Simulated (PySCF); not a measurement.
## Electronic structure of C7H8O (SMILES OCc1ccccc1) in real space

```yaml
atoms:
  - { symbol: O, position_ang: [-2.5228, -0.4219, 1.2007] }
  - { symbol: C, position_ang: [-2.0643, 0.0816, -0.0392] }
  - { symbol: C, position_ang: [-0.5599, 0.0515, -0.1398] }
  - { symbol: C, position_ang: [0.1890, 1.1883, 0.1355] }
  - { symbol: C, position_ang: [1.5718, 1.1460, 0.0919] }
  - { symbol: C, position_ang: [2.2194, -0.0366, -0.2209] }
  - { symbol: C, position_ang: [1.4799, -1.1763, -0.4895] }
  - { symbol: C, position_ang: [0.0980, -1.1327, -0.4478] }
  - { symbol: H, position_ang: [-2.0935, 0.0711, 1.9089] }
  - { symbol: H, position_ang: [-2.4313, 1.1076, -0.1912] }
  - { symbol: H, position_ang: [-2.5139, -0.5666, -0.7953] }
  - { symbol: H, position_ang: [-0.3134, 2.1148, 0.3789] }
  - { symbol: H, position_ang: [2.1439, 2.0375, 0.3035] }
  - { symbol: H, position_ang: [3.2984, -0.0699, -0.2554] }
  - { symbol: H, position_ang: [1.9820, -2.1011, -0.7328] }
  - { symbol: H, position_ang: [-0.4812, -2.0211, -0.6520] }
```

Geometry: GFN2-xTB.

Computed with PBE0/pcSseg-1, SCF density, in a chloroform solvent model, non-relativistic (PySCF 2.14.0).

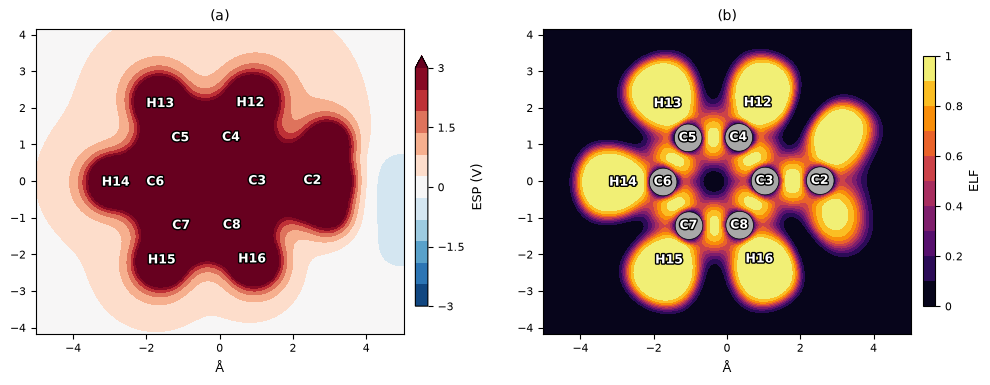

Figure 1. (a) electrostatic potential; (b) ELF on the plane of atoms C4, C3 and C8. Grey discs cover the atomic cores in the ELF map.

Q: Describe what can be read from this map.

A:
- Atoms in the plane: C and H.
- C–C (1.38 Å): the ELF peaks at about 0.95 between the atoms (a covalent bond).
- C–C (1.51 Å): the ELF peaks at about 0.95 between the atoms; a covalent bond.
- C–H (1.08 Å): the ELF climbs to about 1 towards the hydrogen, as it does in any bond to H; an ordinary covalent bond to hydrogen.
- In this plane, outside the dense part of the molecule, the potential is most negative (−0.5 V) near H11, which lies off the plane.

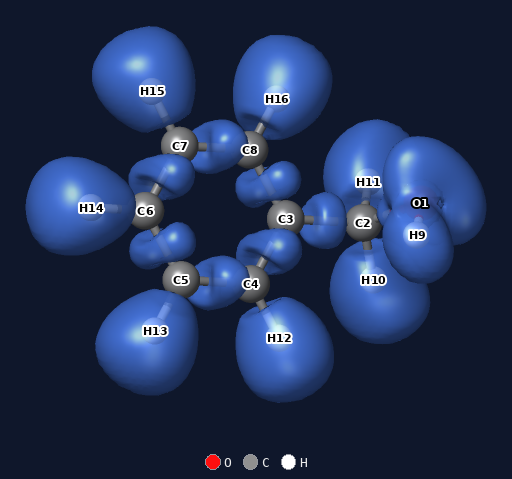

Figure 2. Isosurface of the ELF at 0.75 (blue), seen at a tilt. Core shells and regions of very low density are left out.

Q: Identify the bonds, lone pairs and shells in this picture.

A: The ELF exceeds this value in seven regions between bonded C–C atoms (shared pairs), seven regions around hydrogen nuclei and one joined region spread over several atoms (H, O), in which their bonds and any lone pairs are merged. Profiles from the grid: C–O (1.41 Å): the ELF peaks at about 0.90 between the atoms: a shared but strongly polarised pair.

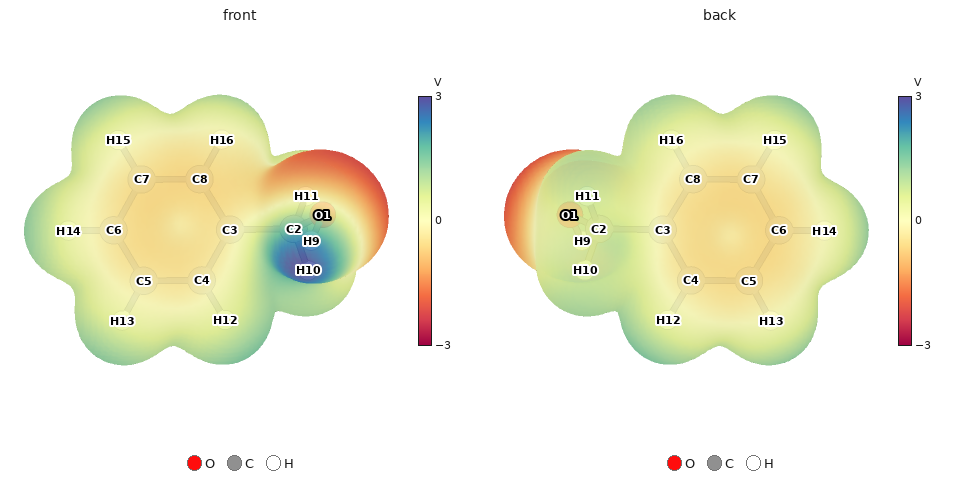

Figure 3. The electrostatic potential painted on the density surface at 0.004 e/bohr³, seen from the front and from behind; the colour scale runs from red (negative) to blue (positive).

Q: Where is the surface potential most negative and most positive?

A: The most negative region (about −2.1 V, or −48 kcal/mol for a unit charge) lies over O1, the most positive (about +2.9 V, or +67 kcal/mol for a unit charge) over H9. O1 is a likely acceptor of a hydrogen bond.

Run time: the PBE0/pcSseg-1 NMR shielding run behind this (16 atoms in its input) took 19 s of wall time on one thread of AMD EPYC 9R45, with a peak memory of 0.91 GiB. The host was shared with other jobs, which can slow a run.
